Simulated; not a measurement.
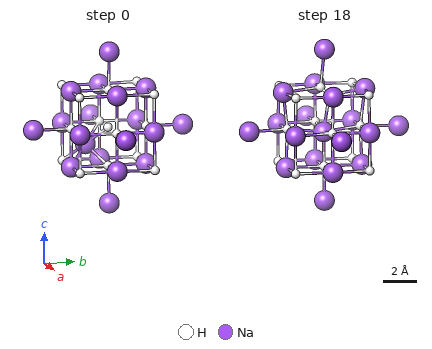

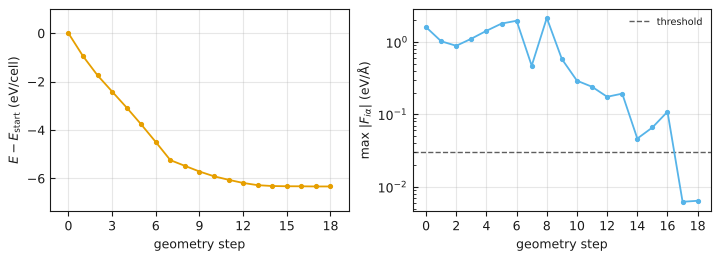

First and last geometry of a relaxation of a defect cell of composition H$_{33}$Na$_{32}$ (cell charge +1), with the history of the run. Style: ball-and-stick. Shown: the atoms within 5.0 Å of the atom that moves most (axes of the cell of the calculation (origin shifted)), slightly off an axis.

Theory: DFT, PBEsol, PAW, plane waves. (plane-wave cutoff 420 eV; k-point mesh 1 × 1 × 1; mesh shifted by (0.25, 0.25, 0.25); no spin polarisation; atoms relaxed in a fixed cell; force threshold 0.03 eV/Å; at most 80 steps)

Q: Did the run converge, and what did it change?

A: It converged. The energy falls by 6.330 eV per cell of the calculation in 18 geometry steps. The largest force component goes from 1.6 to 0.0064 eV/Å. The largest move is that of an H atom, 2.11 Å roughly along +c. By element the largest moves are H 2.11 Å, Na 1.88 Å. The cell doesn't change. Near-neighbour distances that change, for instance: H–Na 2.063 → 3.979 Å, H–Na 3.988 → 2.366 Å, H–H 2.383 → 0.767 Å, Na–Na 2.065 → 3.364 Å. New near contacts form: H–H (2.38 → 0.77 Å), H–Na (3.41 → 2.39 Å), H–Na (3.42 → 2.40 Å), H–Na (3.97 → 2.37 Å). Near contacts open: H–Na (2.06 → 3.98 Å), Na–Na (2.04 → 3.24 Å), Na–Na (2.07 → 3.36 Å), Na–Na (2.11 → 3.24 Å). Bond angles that change, for instance: H–Na–H 71.9° → 169.3°, Na–H–Na 126.9° → 180.0°, Na–H–Na 125.0° → 171.9°.

Limits of the set-up: the cell is charged, on a uniform background, and energies carry no finite-size correction.

Timing: the run behind this (65 atoms in its input, 3 SCF iterations) took 81 s (wall time) on 7 threads of Arm Neoverse V2. The command was `dft run in.yaml --threads 7 --pin off --max-ram 13300MiB --runs-dir r --events-out ev --progress --plain`. The host was shared, so the time is rough. The program was a development build.
